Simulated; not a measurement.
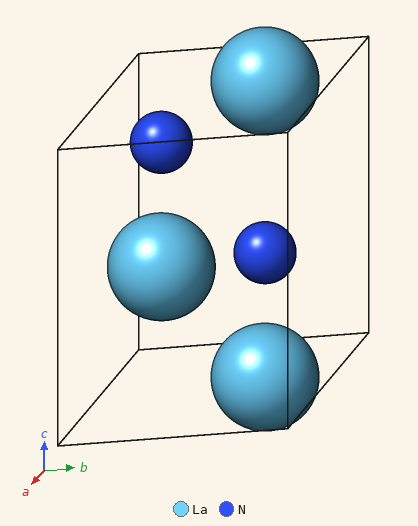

Spheres-only representation of a periodic structure, projected from a general direction. The parallelepiped is the conventional unit cell.

LaN, space group P6_3mc (No. 186), a = 4.15 Å, b = 4.15 Å, c = 5.87 Å, α = 90.00°, β = 90.00°, γ = 120.00°.

Computational set-up: DFT, r2SCAN, plane waves, PAW, a cutoff energy of 500 eV, k-grid 6×6×4, no spin polarisation.

Question: Classify it as metallic or gapped, with the value.

Answer: A semiconductor at this level, with a gap of 1.44 eV, indirect; the smallest direct gap is 1.76 eV.

Question: What does the calculation give for ε∞?

Answer: ε∞ averages 6.5.

The structure was taken from a structure type filled with these elements by a generator (whether the compound takes this form wasn't checked). Earlier steps of the study, as a rule a relaxation of our own, may have changed the cell and positions, so they can lie some per cent off the listed ones. It was the input of a calculation with the program.

Timing: the run behind this (4 atoms in its input) took 87 s on 2 threads of Intel Xeon Platinum 8488C (Sapphire Rapids), with a peak memory of 1.4 GiB. The host was shared, so the time is rough. The program was a development build.
